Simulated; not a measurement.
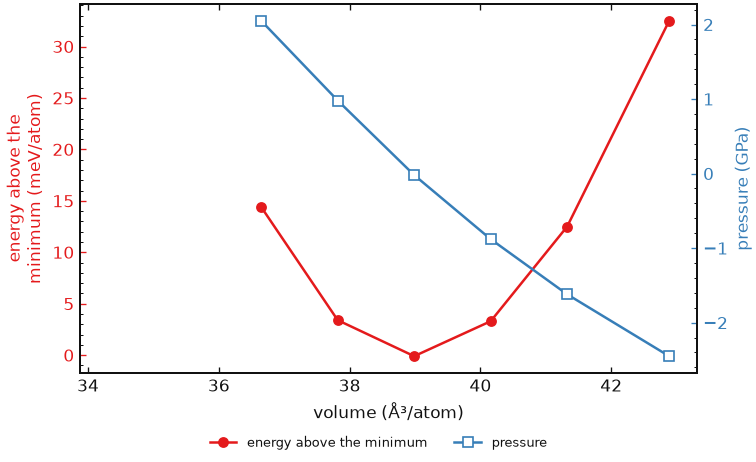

The figure shows the energy above the minimum and pressure against volume for SnSe, space group F-43m (No. 216) (cell built by us, not taken from a database).

Cell as given: a = 4.795 Å, b = 4.795 Å, c = 4.795 Å, α = 60.00°, β = 60.00°, γ = 60.00°; 2 atoms.

Method: third-order Birch-Murnaghan fit to density functional energies at scaled volumes of the given relaxed cell, shape and atoms relaxed at each volume (as far as symmetry leaves them free); energies count from the fitted minimum; plane waves with PAW datasets, Γ-centred k mesh. Level: PBE, no spin polarisation.

```
       setting     value
   wave cutoff    420 eV
        k mesh  10×10×10
   occupations  Gaussian
smearing width   0.01 eV
```

The points at volume 34.309 Å³/atom and 35.478 Å³/atom are left out of the plot. What values does the calculation give there?

| volume (Å³/atom) | energy above the minimum (meV/atom) | pressure (GPa) |
| --- | --- | --- |
| 34.309 | 63.7 | 4.86 |
| 35.478 | 33.9 | 3.35 |

Keep in mind: a crossing between the sampled k points may be missed; narrow smearing for a metal.

Wall times with 2 atoms in the input, where recorded: PBE single point (7 runs), 4 to 5.6 s each; PBE cell relaxation, 17 s. They ran on one thread of AMD EPYC 7R13 (Zen 3). Each time covers all that its run computed. The hosts were shared, and the program was a development build.
